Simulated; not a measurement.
System: HfO₂.

How it was computed, with an electronic-structure code: relaxed lattice of one prototype by several density functionals, zero stress, symmetry kept, spin-unpolarised plane waves.

| setting | value |
| --- | --- |
| prototype | rutile host |
| atoms in cell | 6 |
| periodic directions | 3 |

Predict the volume per atom by functional. The cases: PBE; r2SCAN; PBEsol.

PBEsol gives 12.481 Å³, r2SCAN 12.563 Å³ and PBE 12.853 Å³.

| functional | volume per atom (Å³) | lattice constant a (Å) | lattice constant c (Å) |
| --- | --- | --- | --- |
| PBE | 12.853 | 4.881 | 3.238 |
| r2SCAN | 12.563 | 4.838 | 3.220 |
| PBEsol | 12.481 | 4.830 | 3.210 |

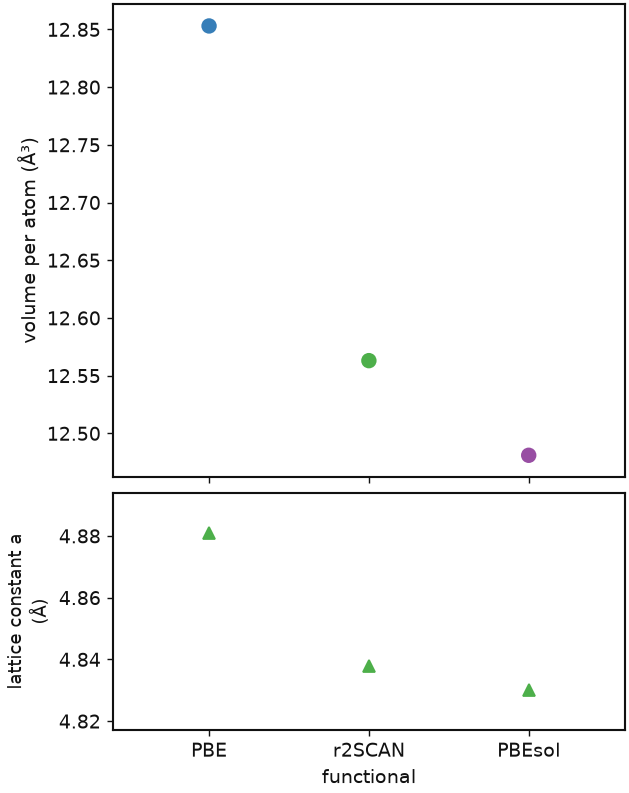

Cost: 3 timed runs behind this (inputs of 6 atoms) took 22 to 48 s of wall time each, on 2 threads of AMD EPYC 7R13 (Zen 3). The machines were shared, and the program was a development build.
